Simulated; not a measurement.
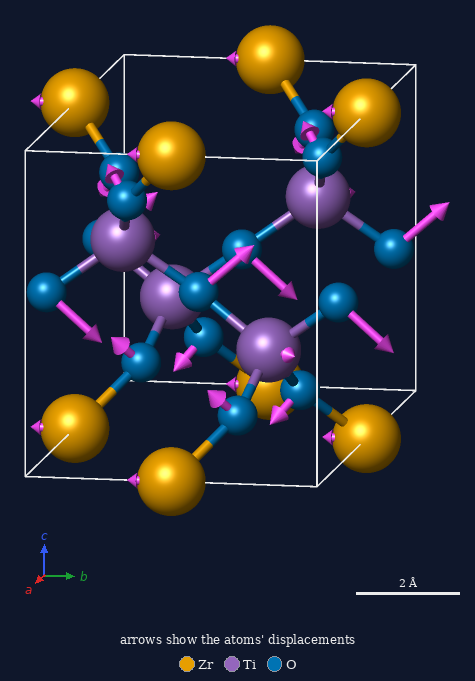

Lattice vibrations of solid ZrTi2O6 (a generated structure), at the zone centre. The optical levels lie at 21, 64, 70, 155, 164, 174, 216, 261, 262, 265, 275, 281, 333, 384, 436, 444, 448, 512, 633, 634, 639, 649, 935, 938 cm⁻¹. One mode is drawn. The pink arrows are the displacements of the atoms (eigenvector over the root of the mass), of arbitrary overall length and sign. The picture is a ball-and-stick view of the conventional cell (2 times the calculation's cell), seen slightly off an axis. Lengths and directions refer to the drawn axes.

The calculation used DFT PBE, scalar-relativistic, plane waves, PAW. (plane-wave cutoff 420 eV; k-point mesh 6 × 6 × 4; occupations fixed; no spin polarisation)

Frequencies are those without the non-analytic (LO–TO) term.

Which of these frequencies is the drawn mode's?

The level at 21 cm⁻¹. This is the A mode, the lowest optical level, infrared- and Raman-active by symmetry. The O–Zr, O–Ti bond lengths don't change to first order, so for these it is a bending, tilting or sliding motion; the kinetic energy is shared as O 75 %, Ti 13 %, Zr 12 %. Its infrared intensity is 0.005 (D/Å)²/amu.

A run of the PBE phonon calculation behind this took 7.4 min (wall time) on 4 threads of Intel Xeon Platinum 8488C (Sapphire Rapids), with a peak memory of 3 GiB. The command was `dft run input.yaml --threads 4 --pin off --max-ram 8192MiB --backend cpu --events-out ev --progress --plain --runs-dir out`. The host was shared with other jobs. The program was a development build.
